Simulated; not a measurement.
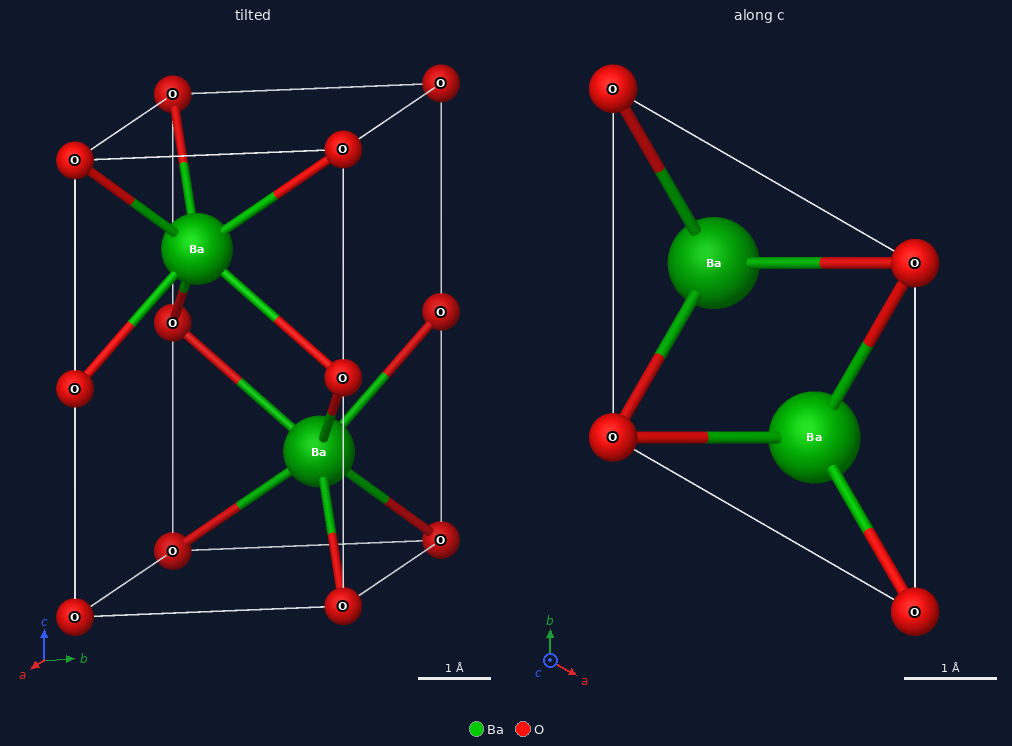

The figure gives a ball-and-stick picture of the atoms, viewed slightly off an axis and along the c axis. Thin lines show the conventional unit cell, with boundary atoms drawn in all their periodic places. Cell: a = 3.81 Å, b = 3.81 Å, c = 6.64 Å, α = 90.00°, β = 90.00°, γ = 120.00°.

The structure comes from a structure type filled with these elements by a generator (whether the compound takes this form wasn't checked). Earlier steps of the study, as a rule a relaxation of our own, may have changed the cell and positions, so they can lie some per cent off the listed ones. It was the input of a calculation with the program.

Question: Explain the picture.

Answer: The formula is BaO. The structure has P6_3/mmc (No. 194) symmetry and a primitive hexagonal lattice. In terms of structure types, this is anti-NiAs type. Counting shared atoms by their share gives 2 Ba, 2 O, or 4 atoms. The coordination shell of Ba holds six O in a distorted trigonal prismatic arrangement at about 2.8 Å. The neighbours of O are six Ba in an octahedral arrangement at about 2.8 Å. The bonds build a three-dimensional framework.

All computed values are from DFT PBE, scalar-relativistic, plane waves, PAW. Settings: plane-wave cutoff 420 eV, a 10×10×6 sampling of the Brillouin zone, Gaussian smearing of 0.05 eV, no spin polarisation.

Question: What does the calculation say: metal or gapped?

Answer: A semiconductor at this level, with a gap of 2.52 eV, indirect.

Question: List the Bader charges.

Answer: Ba +1.42 e; O -1.42 e.

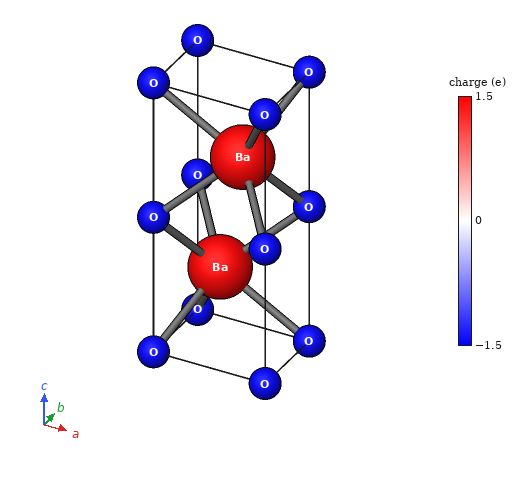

The atoms coloured by those charges. The run's cell of 4 atoms is drawn.

Question: Is the structure in equilibrium?

Answer: Yes. All forces vanish to within 0.01 eV/Å. The pressure is 0.0 GPa, close to zero.

The PBE single point behind this (4 atoms in its input) took 25 s on 2 threads of Arm Neoverse V1, with a peak memory of 0.46 GiB. Command: `dft run input.yaml --threads 2 --pin off --max-ram 2662MiB --backend cpu --events-out ev --progress --plain --runs-dir out`. The host was shared, and the program was a development build.
